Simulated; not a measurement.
# Ni: a changed input and its effect

System: Ni (1 atom in the cell).
Method of run 1: DFT, RPBE, plane waves (420 eV) with PAW, scalar-relativistic, no spin polarisation.

Text and figures count atoms from 1; the logs count them from 0 in places.

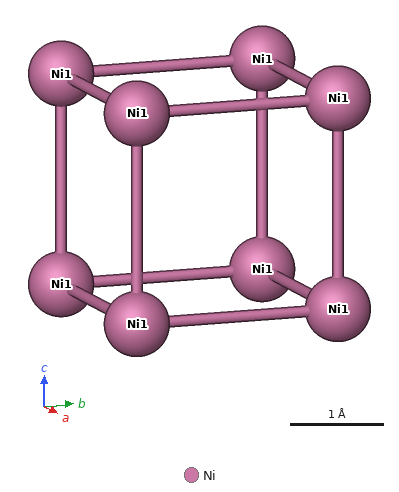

**Figure 1.** The structure (ball-and-stick view of the cell of the calculation, seen slightly off an axis; atoms are numbered from 1 in the order of the input).

The input, run 1:
```yaml
crystal:
  lattice:
    - [2.320110608, 0.0, 0.0]
    - [0.0, 2.320110608, 0.0]
    - [0.0, 0.0, 2.320110608]
  atoms:
    - { symbol: Ni, position: [0.0, 0.0, 0.0] }
hamiltonian:
  xc: rpbe
  pseudopotentials:
    kind: paw
    paw:
      Ni: "pseudopotentials/Ni.paw"
basis:
  ecutwfc: 420
  fft_grid_basis: typed
kpoints:
  mp_grid: { grid: [22, 22, 22], shift: [0, 0, 0] }
magnetization:
  spin_polarized: false
scf:
  occupations: { method: fermi_dirac, width: 0.1 }
output:
  stress: true
```

Hardware: 2 threads of an Arm (aarch64) CPU, shared host.

Output, shortened to warnings, some set-up lines, iterations and results (run 1):
```
Basis set: ecut = 420 eV, 251 PW (Γ)
Symmetry: 48 space group operations
k-points: 364 of 10648
Initial density: superposition of atomic densities (neutral atoms: chi_scale 0, normalization atom), corrected by the library's trained network
[...]
SCF iter   1: F=—  HF=-5844.059602 eV  |F-HF|=—  |Δ(HF+E_count)|=         —  Δρ=7.67e-3  dr2=1.98e-3  ethr=1.77e-3  ⟨swp⟩=5.2  Hψ=24682  notcnv=0
SCF iter   2: F=—  HF=-5844.059350 eV  |F-HF|=—  |Δ(HF+E_count)|=   2.52e-4  Δρ=3.07e-3  dr2=2.86e-4  ethr=1.10e-5  ⟨swp⟩=2.5  Hψ=10757  notcnv=0
SCF iter   3: F=—  HF=-5844.059395 eV  |F-HF|=—  |Δ(HF+E_count)|=   4.50e-5  Δρ=9.12e-4  dr2=3.64e-5  ethr=1.59e-6  ⟨swp⟩=1.0  Hψ=4756  notcnv=0
SCF iter   4: F=—  HF=-5844.059398 eV  |F-HF|=—  |Δ(HF+E_count)|=   3.32e-6  Δρ=6.63e-5  dr2=2.72e-7  ethr=2.02e-7  ⟨swp⟩=1.5  Hψ=5276  notcnv=0
SCF iter   5: F=-5844.059398 eV  HF=-5844.059398 eV  |F-HF|=4.80e-8  |Δ(HF+E_count)|=   1.79e-7  Δρ=2.68e-5  dr2=4.69e-8  ethr=1.51e-9  ⟨swp⟩=2.3  Hψ=7387  notcnv=0
SCF iter   6: F=-5844.059398 eV  HF=-5844.059398 eV  |F-HF|=2.56e-10  |Δ(HF+E_count)|=   8.55e-9  Δρ=2.07e-6  dr2=2.76e-10  ethr=2.61e-10  ⟨swp⟩=3.1  Hψ=17547  notcnv=0
SCF 1 converged in 6 iterations: F = -5844.059398 eV  dr2 = 2.76e-10
SCF converged after 6 iterations
Free energy (F): -5844.059398 eV
Harris-Foulkes:  -5844.059398 eV  (|F-HF|=2.56e-10)
Internal energy: -5843.982318 eV  (E = F + TS)
E sigma→0 (E₀):  -5844.020858 eV
Entropy (-TS):   -0.077081 eV (-77.081 meV/atom)
Fermi energy:    15.294871 eV
--- Per-component energies (eV) ---
  E_band       = -330.370044
  E_kinetic    = 282.456746
  E_local      = -3768.395434  (includes V_loc(G=0)·N_el)
  E_nonlocal   = 639.185341
  E_hartree    = 1577.518173
  E_xc         = -83.872447
  E_vxc        = -107.939469  (∫ρ·V_xc dr)
  E_paw        = -1638.085630  (= ΣΔE_a)
  E_vpaw       = -530.715463  (= ΣTr[D̂ρ^β])
  E_aug_tail   = 0.000567  (compensation charges beyond the density's cutoff)
  E_ewald      = -2852.745289
  E_core_change = -0.044345  (= ΣΔE_core)
  E_smearing   = -0.077081  (= −TS)
  E_closure    = -0.000000  (closes the sum)
  Σ components = -5844.059398   (vs F -5844.059398, Δ=0.00e0)
--- Stress (GPa, compression-positive) ---
        5.777505       0.000000      -0.000000
        0.000000       5.777505       0.000000
        0.000000       0.000000       5.777505
  P = ⅓ Tr σ = 5.7775 GPa (57.775 kbar)
```

The input of run 2 differs as follows (lines with − go, lines with + come):
```diff
-    - [2.320110608, 0.0, 0.0]
-    - [0.0, 2.320110608, 0.0]
-    - [0.0, 0.0, 2.320110608]
+    - [2.2537850969, 0.0, 0.0]
+    - [0.0, 2.2537850969, 0.0]
+    - [0.0, 0.0, 2.2537850969]
```

What does this change do to the results?

With the same functional and potentials, run 2 lies 87.7 meV per atom higher. The pressure goes from 5.78 to 22.52 GPa. The volume per atom goes from 12.49 to 11.45 Å³. The cell is scaled evenly with the atoms at fixed fractional positions, so −ΔP/Δ ln V estimates the bulk modulus midway between the two volumes: about 190 GPa. The number of SCF iterations is the same.

Output, shortened to warnings, some set-up lines, iterations and results (run 2):
```
Basis set: ecut = 420 eV, 251 PW (Γ)
Symmetry: 48 space group operations
k-points: 364 of 10648
Initial density: superposition of atomic densities (neutral atoms: chi_scale 0, normalization atom), corrected by the library's trained network
[...]
SCF iter   1: F=—  HF=-5843.971853 eV  |F-HF|=—  |Δ(HF+E_count)|=         —  Δρ=6.25e-3  dr2=9.81e-4  ethr=1.77e-3  ⟨swp⟩=5.2  Hψ=25108  notcnv=0
SCF iter   2: F=—  HF=-5843.971723 eV  |F-HF|=—  |Δ(HF+E_count)|=   1.30e-4  Δρ=3.04e-3  dr2=4.00e-4  ethr=5.45e-6  ⟨swp⟩=2.5  Hψ=10898  notcnv=0
SCF iter   3: F=—  HF=-5843.971737 eV  |F-HF|=—  |Δ(HF+E_count)|=   1.41e-5  Δρ=9.51e-4  dr2=3.52e-5  ethr=2.22e-6  ⟨swp⟩=1.0  Hψ=4741  notcnv=0
SCF iter   4: F=—  HF=-5843.971742 eV  |F-HF|=—  |Δ(HF+E_count)|=   4.78e-6  Δρ=5.73e-5  dr2=1.64e-7  ethr=1.95e-7  ⟨swp⟩=1.6  Hψ=5045  notcnv=0
SCF iter   5: F=-5843.971742 eV  HF=-5843.971742 eV  |F-HF|=1.47e-8  |Δ(HF+E_count)|=   8.04e-8  Δρ=1.59e-5  dr2=1.43e-8  ethr=9.11e-10  ⟨swp⟩=2.3  Hψ=7886  notcnv=0
SCF iter   6: F=-5843.971742 eV  HF=-5843.971742 eV  |F-HF|=5.62e-10  |Δ(HF+E_count)|=   2.58e-9  Δρ=3.03e-6  dr2=5.65e-10  ethr=7.95e-11  ⟨swp⟩=2.6  Hψ=15918  notcnv=0
SCF 1 converged in 6 iterations: F = -5843.971742 eV  dr2 = 5.65e-10
SCF converged after 6 iterations
Free energy (F): -5843.971742 eV
Harris-Foulkes:  -5843.971742 eV  (|F-HF|=5.62e-10)
Internal energy: -5843.901694 eV  (E = F + TS)
E sigma→0 (E₀):  -5843.936718 eV
Entropy (-TS):   -0.070048 eV (-70.048 meV/atom)
Fermi energy:    17.133452 eV
--- Per-component energies (eV) ---
  E_band       = -300.859159
  E_kinetic    = 284.065572
  E_local      = -3630.546027  (includes V_loc(G=0)·N_el)
  E_nonlocal   = 638.715666
  E_hartree    = 1522.801259
  E_xc         = -84.642357
  E_vxc        = -109.008575  (∫ρ·V_xc dr)
  E_paw        = -1637.554694  (= ΣΔE_a)
  E_vpaw       = -529.690717  (= ΣTr[D̂ρ^β])
  E_aug_tail   = 0.000531  (compensation charges beyond the density's cutoff)
  E_ewald      = -2936.697299
  E_core_change = -0.044345  (= ΣΔE_core)
  E_smearing   = -0.070048  (= −TS)
  E_closure    = -0.000000  (closes the sum)
  Σ components = -5843.971742   (vs F -5843.971742, Δ=0.00e0)
--- Stress (GPa, compression-positive) ---
       22.520341      -0.000000       0.000000
       -0.000000      22.520341       0.000000
        0.000000       0.000000      22.520341
  P = ⅓ Tr σ = 22.5203 GPa (225.203 kbar)
```

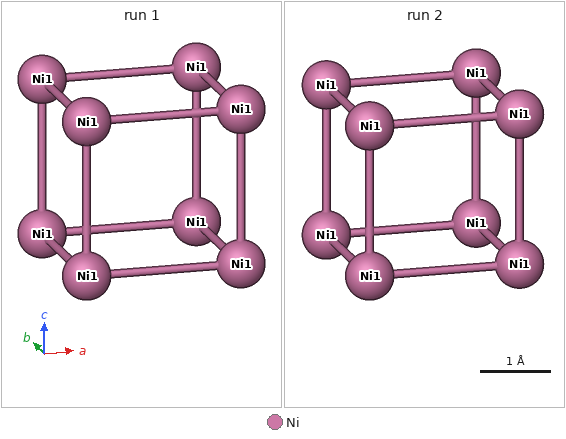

**Figure 2.** The two input geometries at one scale (ball-and-stick view of the cell of the calculation, seen slightly off an axis). The atoms keep their places relative to the cell (all moves are under 0.005 Å). The volume changes by −8.3 %, with a = b = c 2.320 → 2.254 Å (−2.9 %). Among the contacts that change: Ni1–Ni1 2.320 → 2.254 Å.

The two runs side by side:

| quantity | run 1 | run 2 |
| --- | --- | --- |
| outcome | converged | converged |
| free energy per atom (eV) | −5844.0594 | −5843.9717 |
| energy per atom, smearing taken to zero (eV) | −5844.0209 | −5843.9367 |
| pressure (GPa) | 5.78 | 22.52 |
| volume per atom (Å³) | 12.49 | 11.45 |
| SCF iterations | 6 | 6 |
| irreducible k-points | 364 | 364 |
| plane waves at Γ | 251 | 251 |
| wall time (shared host) | 2 s | 1.9 s |

For both runs: The run has no spin polarisation, so a magnetic state may lie lower. For run 1: The cell is under a pressure of 5.8 GPa at this level, so it is not at its volume of zero pressure. For run 2: The cell is under a pressure of 23 GPa at this level, so it is not at its volume of zero pressure.
